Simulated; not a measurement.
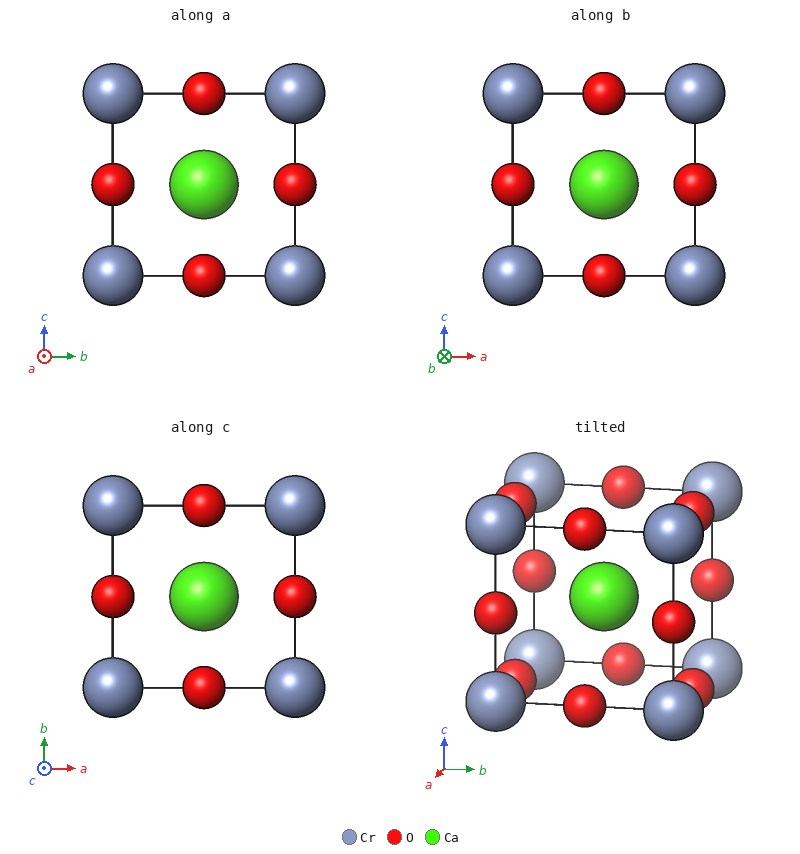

Crystal structure, spheres-only style, seen along the a axis, along the b axis, along the c axis and slightly off an axis. The outline marks the conventional unit cell.

Lattice parameters: a = 3.900 Å, b = 3.900 Å, c = 3.900 Å, α = 90.00°, β = 90.00°, γ = 90.00°.

Q: Transcribe the picture into a table of Wyckoff sites.

A: Space group Pm-3m (No. 221).
| atom | site | x | y | z |
| --- | --- | --- | --- | --- |
| Cr | 1a | 0.0000 | 0.0000 | 0.0000 |
| O | 3d | 0.5000 | 0.0000 | 0.0000 |
| Ca | 1b | 0.5000 | 0.5000 | 0.5000 |

Shown is a generated cell, made by putting these elements into a known structure type (the compound may or may not exist in this form), as it stood before any relaxation. It was run through an electronic-structure code as a DFT input.

At this level of theory the cell isn't at rest (stretched, at -12 GPa), so its distances can differ from those at equilibrium, the more so the softer the solid.

Cost: the run behind this (5 atoms in its input) took 35 s of wall time on one thread (processor not recorded). The program was a development build.
